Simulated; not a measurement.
This input was run:

```
crystal:
  lattice:
    - [2.2033304495, 1.2720934281, 7.8334805972]
    - [-2.2033304495, 1.2720934281, 7.8334805972]
    - [0.0, -2.5441868562, 7.8334805972]
  atoms:
    - { symbol: Tl, position: [1.0, 0.0, 0.0] }
    - { symbol: Bi, position: [0.5, 0.5, 0.5] }
    - { symbol: Se, position: [0.2359711125, 0.2359711125, 0.2359711125] }
    - { symbol: Se, position: [0.7640288875, 0.7640288875, 0.7640288875] }
kpoints:
  mp_grid: { grid: [8, 8, 8] }
  band_path:
    path:
      - [0.0, 0.0, 0.0]
      - [0.5, 0.5, 0.5]
      - [0.8157525908, 0.1842474092, 0.5]
      - [0.5, -0.1842474092, 0.1842474092]
      - [0.5, 0.0, 0.0]
      - [0.3421237046, -0.3421237046, 0.0]
      - [0.6578762954, 0.0, 0.3421237046]
      - [0.5, 0.0, 0.5]
    npoints: 1
hamiltonian:
  xc: r2scan
scf:
  occupations: { method: fixed }
  n_extra_bands: 5
output:
  forces: true
  stress: true
  eigenvalues: true
```

Run as:
```bash
dft run input.yaml --threads 4 --pin off --max-ram 4608MiB --backend cpu --events-out ev --progress --plain --runs-dir out
```

Predict the main features of the density of states.

There is a gap; over the k points computed it is 0.68 eV (direct among those points). The upper group of valence states starts about 4.3 eV under the valence-band top, with a gap beneath it; it holds about 12 electrons a cell.

Spin-orbit coupling is left out, which matters for Bi and Tl.

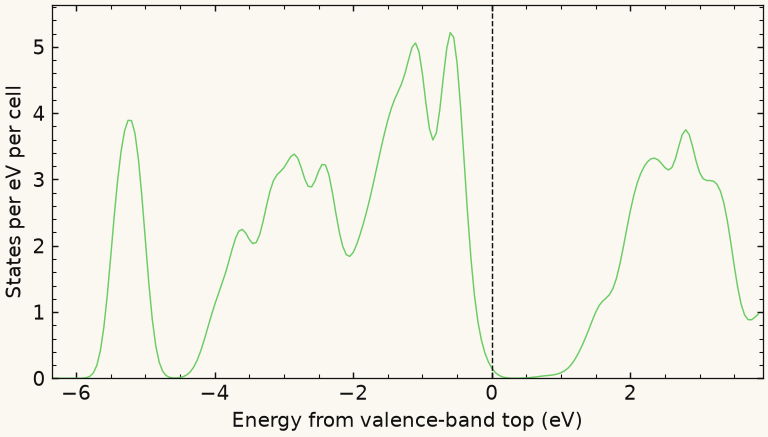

Density of states. Energies are counted from the top of the valence band. The curve is built from the levels of the k mesh with Gaussians 0.3 eV wide, which also blur the band edges.

Run time: the r2SCAN single point behind this (4 atoms in its input) needed 21 s of wall time on 4 threads of Intel Xeon at 2.5 GHz (Skylake/Cascade Lake), with a peak memory of 0.99 GiB. The host was shared, and the program was a development build.
